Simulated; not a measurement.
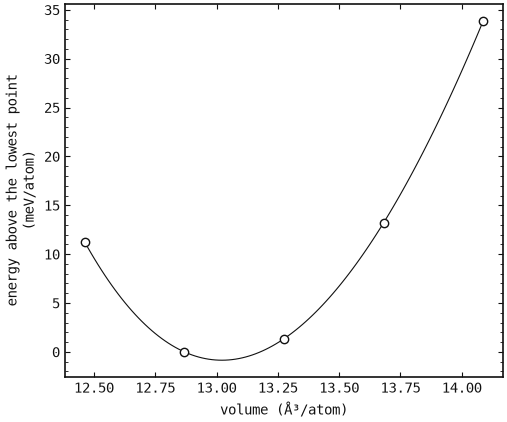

The plot gives the computed energy above the lowest point against volume.

How it was computed, with a development build: equation of state of a cubic crystal from periodic Kohn-Sham density functional theory without spin, third-order Birch-Murnaghan fit to the free energies; pressure of the converged LAPW basis. Level: r2SCAN.

### For which of these solids was it computed?
A. CdO, Fm-3m (No. 225)
B. EuO, Fm-3m (No. 225)
C. AsO₂, Fm-3m (No. 225)

A, CdO: energy above the lowest point from 0.0 meV/atom to 33.9 meV/atom, V0 13.02 Å³/atom, B0 148 GPa. The others give: EuO, energy above the lowest point from 0.0 meV/atom to 85.2 meV/atom, V0 14.68 Å³/atom, B0 132 GPa; AsO₂, energy above the lowest point from 0.0 meV/atom to 32.0 meV/atom, V0 10.11 Å³/atom, B0 188 GPa.

For AsO₂, limits of the calculation: cubic model structure, not the ambient form.

For EuO, limits of the calculation: open f shell treated without spin; open f shell, state may not be the lowest.
